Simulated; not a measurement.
A series of calculations on In32As31Ge

Part 1: Relaxation

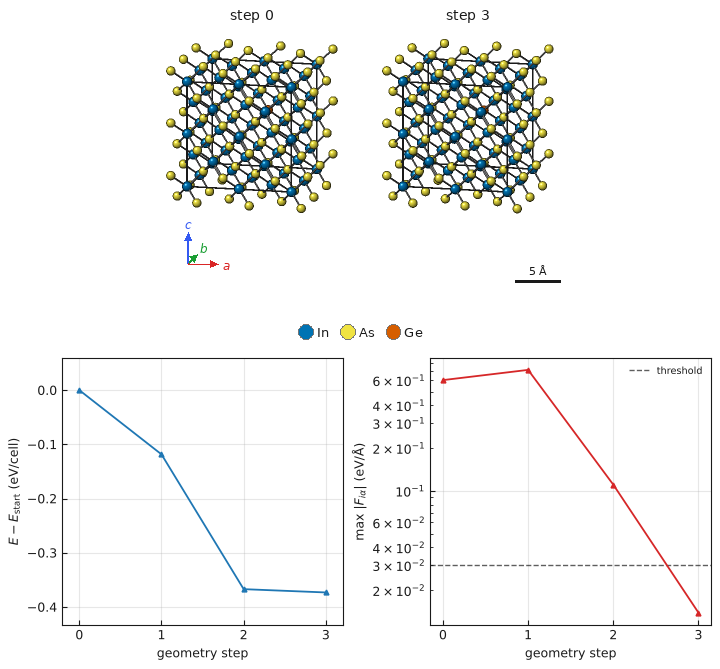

First and last geometry of a relaxation of a defect cell of composition In32As31Ge (cell charge +1), with the history of the run. Style: ball-and-stick. Shown: the cell of the calculation, slightly off an axis.

These are results of an electronic-structure code, DFT, PBEsol, PAW, plane waves, not measurements. (plane-wave cutoff 420 eV; k-point mesh 1 × 1 × 1; mesh shifted by (0.25, 0.25, 0.25); no spin polarisation; atoms relaxed in a fixed cell; force threshold 0.03 eV/Å; at most 80 steps)

### Read the history and describe the run.

It converged. Over 3 geometry steps the energy falls by 0.373 eV per cell of the calculation. Largest force component: 0.6 eV/Å at the start, 0.014 eV/Å at the end. The largest move is that of an As atom, 0.075 Å along [−2 0 3]. Largest moves by element: As 0.075 Å, In 0.071 Å, Ge 0.046 Å. The lattice vectors keep their values. Among the contacts that change: Ge–In 2.689 → 2.579 Å, As–In 2.560 → 2.641 Å, As–In 2.706 → 2.632 Å, As–In 2.584 → 2.639 Å. Among the angles between lasting bonds that change: In–As–In 107.9° → 111.0°, In–As–In 111.7° → 109.0°, As–In–As 107.1° → 109.6°.

Limits of the set-up: the cell is charged, on a uniform background, and energies carry no finite-size correction.

Part 2: Relaxation

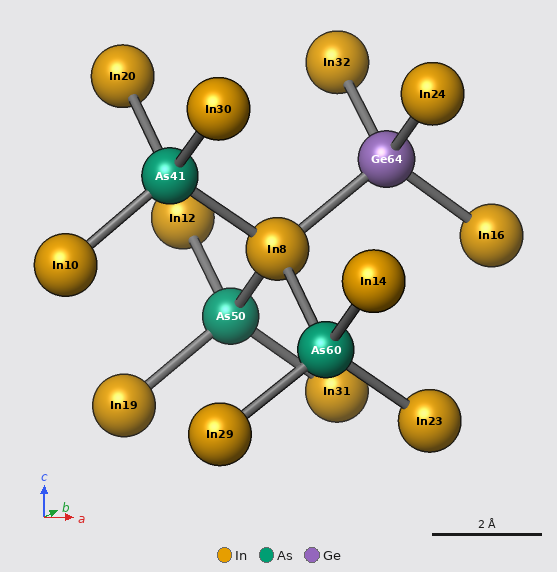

Starting structure of a defect cell of composition In32As31Ge. The picture is a ball-and-stick view of the atoms within 5.0 Å of the atom that moves most (axes of the cell of the calculation), seen slightly off an axis.

All numbers below come from DFT, PBEsol, PAW, plane waves.

Set-up: plane-wave cutoff 420 eV; k-point mesh 1 × 1 × 1; mesh shifted by (0.25, 0.25, 0.25); collinear spin; atoms relaxed in a fixed cell; force threshold 0.03 eV/Å; at most 80 steps.

```
In As Ge
1.0
    12.17468    0.00000    0.00000
     0.00000   12.17468    0.00000
     0.00000    0.00000   12.17468
In As Ge
32 31 1
Direct
  0.00101 0.00138 0.99952
  0.00209 0.00157 0.50307
  0.00131 0.49867 0.99948
  0.00211 0.49853 0.49676
  0.49811 0.00170 0.00185
  0.50316 0.99959 0.50317
  0.50112 0.49951 0.00156
  0.49941 0.49735 0.50118
  0.24904 0.25309 0.99609
  0.25001 0.25260 0.49751
  0.24924 0.75122 0.00073
  0.25000 0.74942 0.50028
  0.75134 0.24827 0.00152
  0.75045 0.24802 0.50016
  0.74874 0.74813 0.99986
  0.75004 0.74893 0.49974
  0.25025 0.00049 0.24920
  0.24954 0.00257 0.74994
  0.25068 0.49836 0.24826
  0.24856 0.49818 0.75165
  0.75113 0.99950 0.24997
  0.75023 0.99999 0.75365
  0.74454 0.50100 0.25087
  0.74849 0.50283 0.75098
  0.99962 0.24944 0.25050
  0.00144 0.25010 0.75230
  0.99902 0.74908 0.25134
  0.00007 0.74896 0.75057
  0.50044 0.25100 0.25224
  0.49954 0.24726 0.75057
  0.49946 0.74958 0.24868
  0.50066 0.74825 0.75141
  0.12581 0.12327 0.12426
  0.12809 0.12457 0.62926
  0.12209 0.62424 0.12329
  0.12554 0.62384 0.62424
  0.62638 0.12236 0.12830
  0.62569 0.12516 0.62634
  0.62348 0.62403 0.12321
  0.37419 0.37409 0.12851
  0.37325 0.37208 0.62364
  0.37489 0.87434 0.12527
  0.37501 0.87641 0.62408
  0.87424 0.37736 0.12409
  0.87528 0.37421 0.62499
  0.87563 0.87175 0.12476
  0.87446 0.87490 0.62591
  0.37775 0.12493 0.37551
  0.37398 0.12859 0.87259
  0.37430 0.62685 0.37343
  0.37400 0.62514 0.87609
  0.87455 0.12366 0.37387
  0.87634 0.12600 0.87453
  0.87669 0.62782 0.37676
  0.87842 0.62294 0.87014
  0.12295 0.37632 0.37591
  0.12408 0.37589 0.87548
  0.12858 0.87461 0.37765
  0.12380 0.87703 0.87607
  0.62417 0.37561 0.37086
  0.62647 0.37365 0.87719
  0.62690 0.87759 0.37318
  0.62583 0.87484 0.87538
  0.62660 0.62672 0.62718
```

**What does the optimiser find from here?**

The energy falls by 0.377 eV per cell of the calculation in 3 geometry steps. Largest force component: 0.63 eV/Å at the start, 0.0085 eV/Å at the end. In8 moves most: 0.079 Å along [2 3 1]. Largest moves by element: In 0.079 Å, As 0.075 Å, Ge 0.035 Å. The cell doesn't change. Some distances before and after: In8–Ge64 2.689 → 2.582 Å, In23–As60 2.571 → 2.636 Å, In14–As60 2.694 → 2.636 Å, In29–As60 2.580 → 2.622 Å. Among the angles between lasting bonds that change: In8–As50–In19 107.9° → 111.2°, As50–In8–Ge64 108.2° → 110.7°.

History of the run:

| step | E − E(0), meV/atom | largest force component, eV/Å |
| --- | --- | --- |
| 0 | 0.00 | 0.6287 |
| 1 | -1.66 | 0.7514 |
| 2 | -5.85 | 0.0593 |
| 3 | -5.90 | 0.0085 |

The end point in the same view:

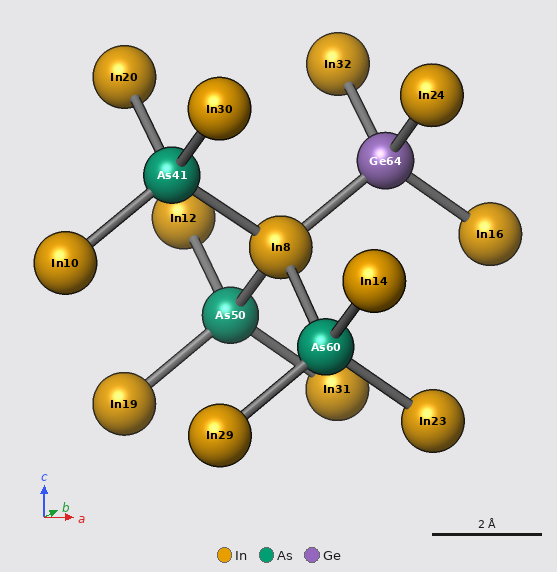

Part 3: Defect

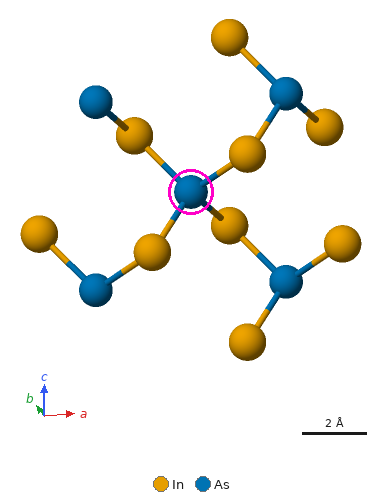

Perfect InAs. Style: ball-and-stick. Shown: the atoms within 5.4 Å of one point, in a slice 4.2 Å thick across the line of sight, slightly off an axis.

Method: DFT, PBEsol, PAW, plane waves. Set-up: plane-wave cutoff 420 eV; k-point mesh 1 × 1 × 1; mesh shifted by (0.25, 0.25, 0.25); no spin polarisation. Fermi-Dirac smearing of 0.01 eV. A uniform background neutralises the charged cell. The axes drawn are those of the host's conventional cell.

An arsenic atom is replaced by germanium at the ringed place, in charge state −1. The supercell has 64 sites, and the atoms are relaxed at the host's cell.

Predict the relaxed surroundings of the defect.

In the host the As atom has 4 In at 2.64 Å; the Ge atom ends with 4 In at 2.58 Å. Of the host's atoms, an indium atom moves furthest from its site, by 0.07 Å.

The relaxed defect, seen from the same direction:

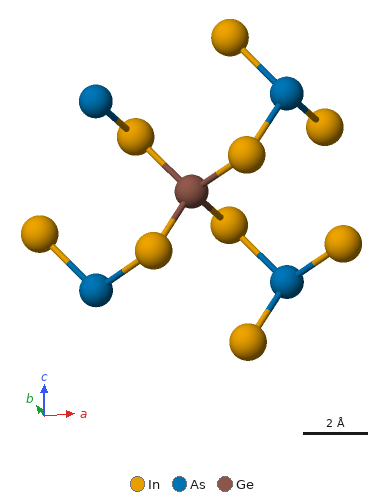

Limits of the set-up: the cell is charged, on a uniform background, and energies carry no finite-size correction.

Part 4: Defect

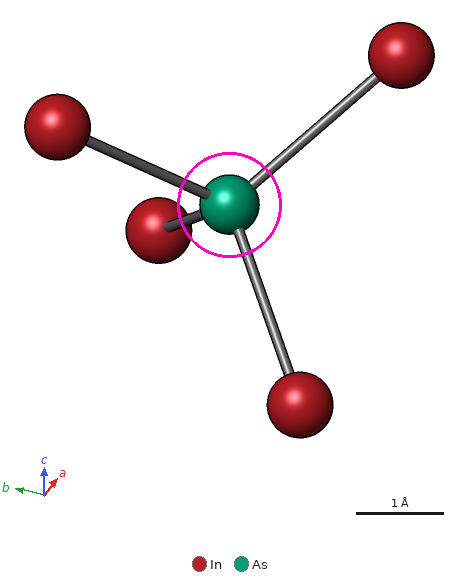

Perfect InAs. Style: ball-and-stick. Shown: the atoms within 3.8 Å of one point, from a free direction.

Computed with an electronic-structure code, DFT, PBEsol, PAW, plane waves. Settings: plane-wave cutoff 420 eV; k-point mesh 1 × 1 × 1; mesh shifted by (0.25, 0.25, 0.25); collinear spin. Fermi-Dirac smearing of 0.01 eV. The axes drawn are those of the host's conventional cell.

An arsenic atom is replaced by germanium at the ringed place, in charge state 0. The supercell has 64 sites, and the atoms are relaxed at the host's cell.

### How do the neighbours respond?

In the host the As atom has 4 In at 2.64 Å; the Ge atom ends with 4 In at 2.58 to 2.60 Å. Of the host's atoms, an indium atom moves furthest from its site, by 0.06 Å. The cell's net moment is 0.86 μB.

The relaxed defect, seen from the same direction:

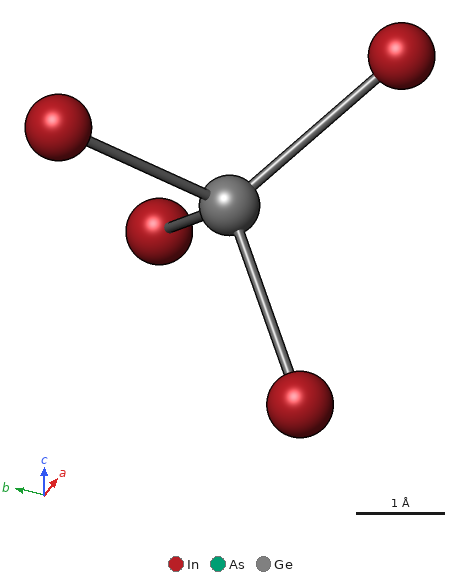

Time and hardware: 3 timed runs behind this (PBEsol relaxation; inputs of 64 atoms) needed 8.2 to 14 s of wall time each, on one NVIDIA GB300 GPU, with 8 threads of Arm Neoverse V2. Launch command: `dft run in.yaml --threads 8 --pin off --max-ram 118750MiB --runs-dir r --events-out ev --progress --plain --backend cuda --devices 0,`. The machines were shared, so the times are rough. The program was a development build.
